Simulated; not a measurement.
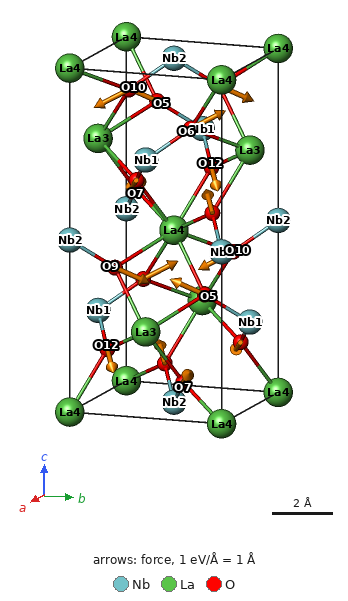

Starting geometry of crystalline LaNbO4 (a generated structure, set up in I4_1/a) (coarse preliminary run) with the computed forces as orange arrows. Style: ball-and-stick. Shown: the conventional cell (2 times the calculation's cell), slightly off an axis. Lengths and directions refer to the drawn axes.

Computed with DFT PBE, scalar-relativistic, plane waves, PAW.

Input file:
```yaml
crystal:
  lattice:
    - [-2.70509973, 2.70509973, 5.86939052]
    - [2.70509973, -2.70509973, 5.86939052]
    - [2.70509973, 2.70509973, -5.86939052]
  atoms:
    - { symbol: Nb, position: [0.25, 0.75, 0.5] }
    - { symbol: Nb, position: [0.5, 0.5, 0.0] }
    - { symbol: La, position: [0.75, 0.25, 0.5] }
    - { symbol: La, position: [0.0, 0.0, 0.0] }
    - { symbol: O, position: [0.0942, 0.9863, 0.4093] }
    - { symbol: O, position: [0.577, 0.6849, 0.5907] }
    - { symbol: O, position: [0.7363, 0.827, 0.3921] }
    - { symbol: O, position: [0.4349, 0.3442, 0.6079] }
    - { symbol: O, position: [0.6558, 0.2637, 0.0907] }
    - { symbol: O, position: [0.173, 0.5651, 0.9093] }
    - { symbol: O, position: [0.0137, 0.423, 0.1079] }
    - { symbol: O, position: [0.3151, 0.9058, 0.8921] }
basis:
  ecutwfc: 420
kpoints:
  mp_grid: { grid: [6, 6, 6] }
hamiltonian:
  xc: pbe
scf:
  occupations: { method: gaussian, width: 0.1 }
output:
  forces: true
  stress: true
  eigenvalues: true
relax:
  adjacent_minimum: "off"
  f_tol: 0.05
  max_steps: 80
  cell: { stress_tol: 0.5 }
```

Launched with:
```bash
dft run input.yaml --threads 8 --pin off --max-ram 14336MiB --backend cpu --events-out ev --progress --plain --runs-dir out
```

### What follows when this structure is relaxed?

It isn't relaxed: the largest force vector, on O atoms, is 1.33 eV/Å. The final displacements follow the starting forces only in part (cosine between the two patterns 0.79). The largest moves relative to the cell, 0.041 Å, are those of 8 atoms (O5, O6, O7, O8 and others). O9 goes along [−3 2 0]. Nb and La stay in place. The volume changes by +0.9 %, with a = b 5.410 → 5.435 Å (+0.5 %), c 11.739 → 11.737 Å (0.0 %). Near-neighbour distances that change, for instance: Nb1–O11 1.839 → 1.875 Å, La3–O11 2.557 → 2.528 Å, La3–O10 2.519 → 2.524 Å. The space group stays I4_1/a (No. 88). After 3 accepted moves (4 points after the start) the energy has fallen by 0.201 eV per cell of the calculation. The largest force component goes from 1 to 0.02 eV/Å. The pressure goes from 5.19 to −0.08 GPa. At 1 point the geometry stayed and the basis and grid were re-selected for the new cell (energy shift of 5.9 meV per cell of the calculation at most each time).

Timing: the PBE cell relaxation behind this (12 atoms in its input) took 21 s of wall time on 8 threads of Intel Xeon Platinum 8375C (Ice Lake). The host was shared, so the time is rough. The program was a development build.
